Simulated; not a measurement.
**Two runs on BN**

System: BN (I4/mmm, 2 atoms in the cell).
Method of the first run: DFT, r2SCAN, plane waves, PAW, no spin polarisation.

The structure was built on a prototype by a generator. The geometry comes from this level: r2SCAN (a point of a series of strains). Text and figures count atoms from 1; the logs count them from 0 in places.

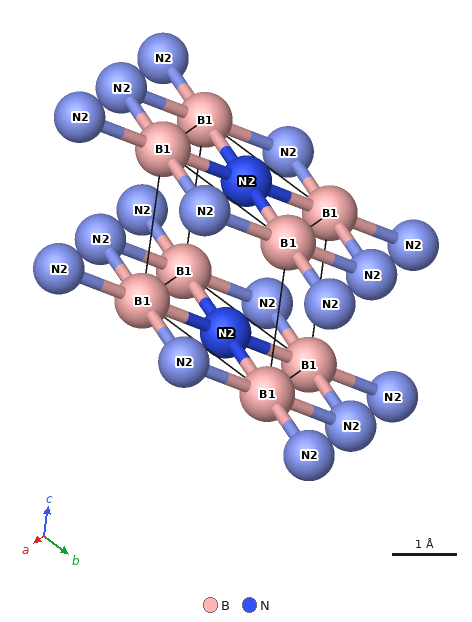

The structure (ball-and-stick view of the reduced cell, seen slightly off an axis; neighbours outside the cell are drawn fainter; atoms are numbered from 1 in the order of the input).

Input file, the first run:
```yaml
crystal:
  lattice:
    - [0.0, 1.745825935, 1.8126910683]
    - [1.745825935, 0.0, 1.8126910683]
    - [1.745825935, 1.745825935, 0.0]
  atoms:
    - { symbol: B, position: [0.0, 0.0, 0.0] }
    - { symbol: "N", position: [0.5, 0.5, 0.5] }
kpoints:
  mp_grid: { grid: [12, 12, 12] }
  band_path:
    path:
      - [0.0, 0.0, 0.0]
      - [0.5, 0.0, 0.5]
      - [0.625, 0.25, 0.625]
      - [0.375, 0.375, 0.75]
      - [0.5, 0.5, 0.5]
      - [0.5, 0.25, 0.75]
      - [0.0, 0.1666666667, -0.1666666667]
    npoints: 1
hamiltonian:
  xc: r2scan
scf:
  occupations: { method: fixed }
  n_extra_bands: 4
output:
  forces: true
  stress: true
  eigenvalues: true
```

Hardware: 4 threads of an Arm (aarch64) CPU, shared host.

Output, shortened to warnings, some set-up lines, iterations and results (the first run):
```
Basis set: ecut = 500 eV, 283 PW (Γ), exchange–correlation on 80×80×80 points (64 copies of the dense FFT grid, shifted against one another)
Symmetry: 16 space group operations
k-points: 163 of 1728
Initial density: superposition of atomic densities (neutral atoms: chi_scale 0, normalization atom), corrected by the library's trained network
[...]
SCF iter   1: F=—  HF=-540.122734 eV  |F-HF|=—  |Δ(HF+E_count)|=         —  Δρ=2.44e-2  dr2=6.00e-2  dr2_τ=2.28e-1  ethr=1.77e-3  ⟨swp⟩=4.1  Hψ=7629  notcnv=0  defer=301
SCF iter   2: F=—  HF=-540.228989 eV  |F-HF|=—  |Δ(HF+E_count)|=   1.06e-1  Δρ=8.52e-3  dr2=2.52e-3  dr2_τ=1.98e-3  ethr=7.50e-4  ⟨swp⟩=2.3  Hψ=3545  notcnv=0  defer=316
SCF iter   3: F=—  HF=-540.229426 eV  |F-HF|=—  |Δ(HF+E_count)|=   4.37e-4  Δρ=3.86e-3  dr2=6.60e-4  dr2_τ=5.79e-5  ethr=3.15e-5  ⟨swp⟩=2.8  Hψ=2101  notcnv=0  defer=325
SCF iter   4: F=—  HF=-540.229462 eV  |F-HF|=—  |Δ(HF+E_count)|=   3.64e-5  Δρ=1.50e-3  dr2=8.17e-5  dr2_τ=7.95e-6  ethr=8.26e-6  ⟨swp⟩=2.0  Hψ=1634  notcnv=0  defer=325
SCF iter   5: F=—  HF=-540.229461 eV  |F-HF|=—  |Δ(HF+E_count)|=   9.25e-7  Δρ=3.77e-4  dr2=5.47e-6  dr2_τ=5.49e-7  ethr=1.02e-6  ⟨swp⟩=1.3  Hψ=1373  notcnv=0  defer=137
SCF iter   6: F=—  HF=-540.229461 eV  |F-HF|=—  |Δ(HF+E_count)|=   3.76e-7  Δρ=5.44e-5  dr2=1.56e-7  dr2_τ=1.23e-8  ethr=6.83e-8  ⟨swp⟩=2.2  Hψ=1946  notcnv=0  defer=263
SCF iter   7: F=-540.229461 eV  HF=-540.229461 eV  |F-HF|=2.53e-10  |Δ(HF+E_count)|=   1.39e-8  Δρ=6.92e-6  dr2=2.23e-9  dr2_τ=9.25e-11  ethr=1.25e-9  ⟨swp⟩=6.0  Hψ=6889  …
SCF 1 converged in 7 iterations: F = -540.229461 eV  dr2 = 2.23e-9
NSCF: frozen V_eff on 7 k-points
SCF converged after 7 iterations
Free energy (F): -540.229461 eV
Harris-Foulkes:  -540.229461 eV  (|F-HF|=2.53e-10)
Internal energy: -540.229461 eV  (E = F + TS)
E sigma→0 (E₀):  -540.229461 eV
Fermi energy:    13.850860 eV
--- Per-component energies (eV) ---
  E_band       = 39.162816
  E_kinetic    = 181.543249
  E_local      = -130.468041  (includes V_loc(G=0)·N_el)
  E_nonlocal   = 54.905928
  E_hartree    = 37.411601
  E_xc         = -91.133045
  E_vxc        = -126.575150  (∫ρ·V_xc dr)
  E_paw        = -208.601239  (= ΣΔE_a)
  E_vpaw       = -22.195911  (= ΣTr[D̂ρ^β])
  E_aug_tail   = 0.000023  (compensation charges beyond the density's cutoff)
  E_vtau       = 7.129784  (kinetic-family band-sum trace: ∫τ·v_τ [+ j·A + Jᵃ·Aᵃ] dr)
  E_ewald      = -383.839931
  E_core_change = -0.048007  (= ΣΔE_core)
  E_smearing   = -0.000000  (= −TS)
  E_closure    = 0.000000  (closes the sum)
  Σ components = -540.229461   (vs F -540.229461, Δ=0.00e0)
--- Forces (eV/Å), atoms counted from 1 ---
  atom   1  B     -0.00000000     0.00000000    -0.00000000
  atom   2  N      0.00000000    -0.00000000     0.00000000
  max |Σ_I F_I| component: 4.73e-30 eV/Å
--- Stress (GPa, compression-positive) ---
      -11.429206       0.000000       0.000000
        0.000000     -11.429206       0.000000
        0.000000       0.000000     -16.420755
  P = ⅓ Tr σ = -13.0931 GPa (-130.931 kbar)
```

For the second run the input was changed thus:
```diff
-  xc: r2scan
+  xc: pbe
-  occupations: { method: fixed }
+  occupations: { method: fermi_dirac, width: 0.02 }
```

Predict how the results change.

The total energies belong to different methods, so their difference says nothing on which is more stable or more accurate. The gap on the mesh goes from 0.81 to 0.69 eV. The pressure goes from −13.09 to −9.12 GPa. The functional changes from r2SCAN to PBE. The SCF takes 6 iterations against 7. The default cutoff goes from 500 to 420 eV with the change. The plane waves at Γ go from 283 to 199.

Output, shortened to warnings, some set-up lines, iterations and results (the second run):
```
Basis set: ecut = 420 eV, 199 PW (Γ), exchange–correlation on 36×36×36 points (8 copies of the dense FFT grid, shifted against one another)
Symmetry: 16 space group operations
k-points: 163 of 1728
Initial density: superposition of atomic densities (neutral atoms: chi_scale 0, normalization atom), corrected by the library's trained network
[...]
SCF iter   1: F=—  HF=-538.759438 eV  |F-HF|=—  |Δ(HF+E_count)|=         —  Δρ=1.23e-2  dr2=1.35e-2  ethr=1.77e-3  ⟨swp⟩=4.8  Hψ=8417  notcnv=0
SCF iter   2: F=—  HF=-538.756778 eV  |F-HF|=—  |Δ(HF+E_count)|=   2.66e-3  Δρ=4.60e-3  dr2=1.91e-3  ethr=1.69e-4  ⟨swp⟩=2.0  Hψ=3068  notcnv=0
SCF iter   3: F=—  HF=-538.756496 eV  |F-HF|=—  |Δ(HF+E_count)|=   2.82e-4  Δρ=4.89e-4  dr2=1.17e-5  ethr=2.39e-5  ⟨swp⟩=2.8  Hψ=2365  notcnv=0
SCF iter   4: F=—  HF=-538.756505 eV  |F-HF|=—  |Δ(HF+E_count)|=   8.91e-6  Δρ=5.29e-5  dr2=2.23e-7  ethr=1.46e-7  ⟨swp⟩=2.4  Hψ=1932  notcnv=0
SCF iter   5: F=-538.756505 eV  HF=-538.756505 eV  |F-HF|=7.08e-10  |Δ(HF+E_count)|=   4.19e-8  Δρ=6.50e-6  dr2=2.84e-9  ethr=2.78e-9  ⟨swp⟩=1.3  Hψ=1397  notcnv=0
SCF iter   6: F=-538.756505 eV  HF=-538.756505 eV  |F-HF|=1.36e-12  |Δ(HF+E_count)|=  3.21e-10  Δρ=3.01e-7  dr2=4.69e-12  ethr=3.55e-11  ⟨swp⟩=1.5  Hψ=3928  notcnv=0
SCF 1 converged in 6 iterations: F = -538.756505 eV  dr2 = 4.69e-12
NSCF: frozen V_eff on 7 k-points
SCF converged after 6 iterations
Free energy (F): -538.756505 eV
Harris-Foulkes:  -538.756505 eV  (|F-HF|=1.36e-12)
Internal energy: -538.756505 eV  (E = F + TS)
E sigma→0 (E₀):  -538.756505 eV
Fermi energy:    14.301926 eV
--- Per-component energies (eV) ---
  E_band       = 43.167954
  E_kinetic    = 181.292954
  E_local      = -130.539928  (includes V_loc(G=0)·N_el)
  E_nonlocal   = 55.752460
  E_hartree    = 36.717446
  E_xc         = -92.499064
  E_vxc        = -115.163750  (∫ρ·V_xc dr)
  E_paw        = -205.640538  (= ΣΔE_a)
  E_vpaw       = -21.608767  (= ΣTr[D̂ρ^β])
  E_aug_tail   = 0.000094  (compensation charges beyond the density's cutoff)
  E_ewald      = -383.839931
  E_smearing   = -0.000000  (= −TS)
  E_closure    = 0.000000  (closes the sum)
  Σ components = -538.756505   (vs F -538.756505, Δ=0.00e0)
--- Forces (eV/Å), atoms counted from 1 ---
  atom   1  B     -0.00000000    -0.00000000     0.00000000
  atom   2  N      0.00000000     0.00000000     0.00000000
  max |Σ_I F_I| component: 5.13e-30 eV/Å
--- Stress (GPa, compression-positive) ---
       -7.180803       0.000000       0.000000
        0.000000      -7.180803       0.000000
        0.000000       0.000000     -13.011837
  P = ⅓ Tr σ = -9.1245 GPa (-91.245 kbar)
```

The two runs side by side:

```csv
quantity,the first run,the second run
outcome,converged,converged
free energy per atom (eV),−270.1147,−269.3783
gap on the mesh (eV),0.81,0.69
pressure (GPa),−13.09,−9.12
largest force (eV/Å),0.000,0.000
SCF iterations,7,6
irreducible k-points,163,163
plane waves at Γ,283,199
```

For the first run: The cell is under a tension of 13.1 GPa at this level, so it is not at its volume of zero pressure.

Wall times with 2 atoms in the input: PBE single point, 0.45 s; r2SCAN single point, 0.81 s. They ran on 4 threads (processor not recorded). The times give a sense of scale, and aren't a controlled comparison. The program was a development build.
